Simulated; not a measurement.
Structure (in its standard cell), the geometry relaxed with DFT, revPBE, plane waves (420 eV) with PAW, scalar-relativistic; the starting structure was generated, so it need not be a known form of this composition:

Space group Fd-3m:1 (No. 227). a = 5.478 Å, b = 5.478 Å, c = 5.478 Å, α = 90.00°, β = 90.00°, γ = 90.00°
```json
{"atom": "Ru", "site": "8b", "symmetry": "-43m", "x": "0.2500", "y": "0.2500", "z": "0.7500"}
```

Question: What does the kinematic electron diffraction pattern along [110] look like at 120 kV (B = 0.3 Å²)?

Answer: The spots form a centred rectangular net with both shortest vectors at d = 3.16 Å, 70.5° apart. They are -1 1 -1 and -1 1 1. The pattern has symmetry 2mm. The lattice centring (F) removes all reflections that break h + k = 2n, h + l = 2n; a screw axis and a glide plane both extinguish reflections such as 0 0 2, 0 0 6; reflections such as 2 -2 -2, 2 -2 2, 4 -4 2 are allowed by the space group but vanish because the atoms sit on special positions.

Strongest reflections with d > 0.97 Å, one of each family (|F|² from tabulated Gaussian fits of the electron scattering factors, times a small damping for the curvature of the Ewald sphere):

| hkl | d (Å) | I (strongest = 100) |
| --- | --- | --- |
| 1 -1 1 | 3.163 | 100 |
| 2 -2 0 | 1.937 | 94 |
| 0 0 4 | 1.370 | 44 |
| 1 -1 3 | 1.652 | 34 |
| 2 -2 4 | 1.118 | 26 |
| 3 -3 1 | 1.257 | 18 |

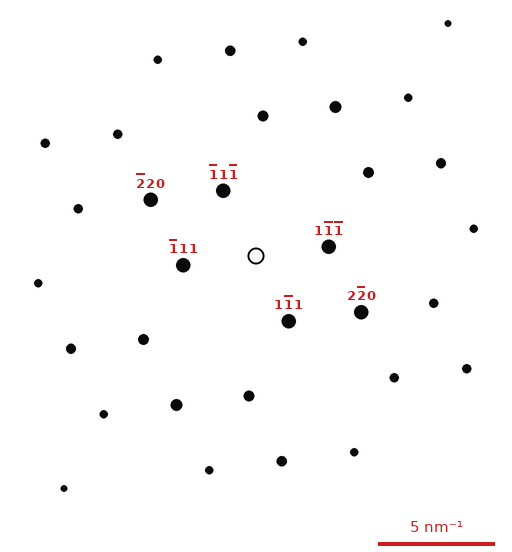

Calculated pattern, seen from the source side with [110] pointing towards the source.

The revPBE relaxation behind this (2 atoms in its input) took 5.3 s (wall time) on 2 threads of Arm Neoverse V1. The host was shared, and the program was a development build.
